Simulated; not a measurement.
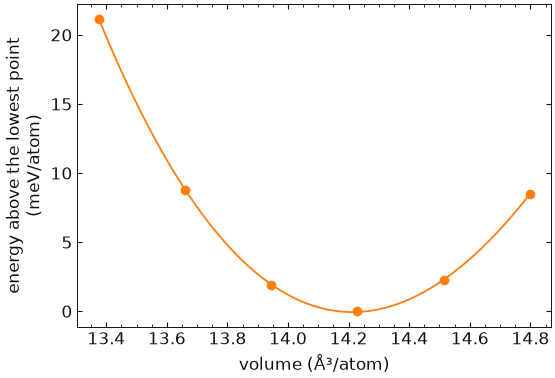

The picture above shows the energy above the lowest point against volume for TeO₃, space group Pm-3m (No. 221) (one of a set of cubic test structures, which need not be the stable phase).

Computed with a development build: equation of state of a cubic crystal from periodic Kohn-Sham density functional theory without spin, third-order Birch-Murnaghan fit to the free energies; pressure corrected for the finite basis. Level: PBE.

- structure type: ReO3
- atoms in cell: 4
- space group number: 221
- lattice centring: simple cubic
- k mesh: 14×14×14
- occupation method: Fermi–Dirac
- occupation width: 0.06123 eV
- wave cutoff: 420 eV
- datasets: soft-1 PAW
- density tolerance: 1e−07 eV
- bands: 21
- density cutoff ratio: 4
- search for lower states: default

From this curve and the settings, what does the calculation give for the pressure at the same points?

The pressure falls from 8.7 GPa at volume 13.38 Å³/atom to −4.6 GPa at 14.80 Å³/atom, and changes sign near 14.22 Å³/atom.

| volume (Å³/atom) | pressure (GPa) |
| --- | --- |
| 13.38 | 8.7 |
| 13.66 | 5.3 |
| 13.94 | 2.4 |
| 14.23 | −0.1 |
| 14.51 | −2.4 |
| 14.80 | −4.6 |

Note: cubic model structure, not the ambient form; modest k-mesh, values are not fully converged in k.
